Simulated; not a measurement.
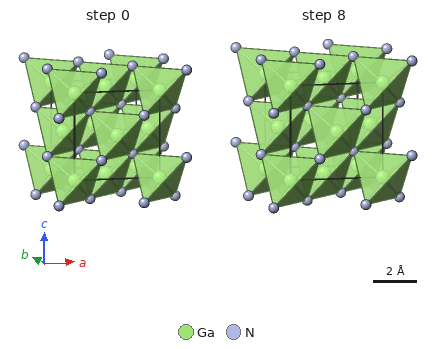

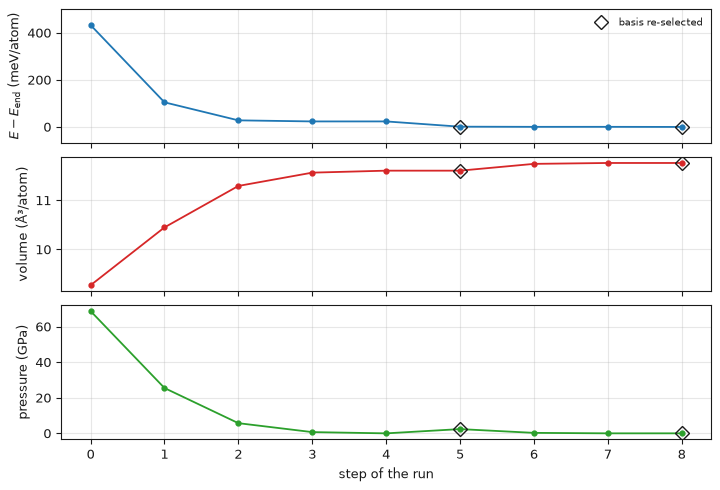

First and last geometry of a relaxation of solid GaN (built on the zincblende type), with the history of the run. Style: polyhedral. Shown: the conventional cell (4 times the calculation's cell), slightly off an axis. Lengths and directions refer to the drawn axes.

Method: DFT, PBE, plane waves, PAW.

Input
```yaml
crystal:
  lattice:
    - [0.0, 2.1007466895, 2.1007466895]
    - [2.1007466895, 0.0, 2.1007466895]
    - [2.1007466895, 2.1007466895, 0.0]
  atoms:
    - { symbol: Ga, position: [0.0, 0.0, 0.0] }
    - { symbol: "N", position: [0.25, 0.25, 0.25] }
kpoints:
  mp_grid: { grid: [10, 10, 10] }
hamiltonian:
  xc: pbe
scf:
  occupations: { method: fermi_dirac, width: 0.02 }
relax:
  f_tol: 0.005
  cell: {}
output:
  write_density: true
  write_potential: true
  elf: true
  volumetric_format: npy
```

Run as
```bash
dft run input.yaml --threads 4 --pin off --max-ram 7372MiB --backend cpu --events-out ev --progress --plain --runs-dir out
```

Q: What do the curves and the structures tell?

A: It converged. The atoms keep their places relative to the cell (all moves are under 0.005 Å). The volume changes by +26.9 %, with a = b = c 4.201 → 4.548 Å (+8.3 %). Among the contacts that change: Ga1–N2 1.819 → 1.969 Å. The space group stays F-43m (No. 216). Over 6 accepted moves (8 points after the start) the energy falls by 433 meV per atom. All forces vanish by symmetry, so only the cell relaxes. Pressure: 68.76 GPa at the start and 0.02 GPa at the end. The SCF was repeated twice at an unchanged geometry on a basis and grid sized afresh for the cell, which shifted the energy by 22.4 meV per atom at most. Cost: 5.4 s on 4 threads of Arm Neoverse V1, with other jobs on the host, peak memory 0.32 GiB.

```
step  E − E(0), meV/atom  pressure, GPa  volume, Å³/atom                      note
   0                0.00          68.76            9.271                          
   1             -328.44          25.50           10.449                          
   2             -405.08           5.73           11.294                          
   3             -409.65           0.71           11.565                          
   4             -409.62           0.00           11.605                          
   5             -431.98           2.40           11.605  same geometry, new basis
   6             -432.67           0.28           11.744                          
   7             -432.63           0.01           11.762                          
   8             -433.11           0.02           11.762  same geometry, new basis
```
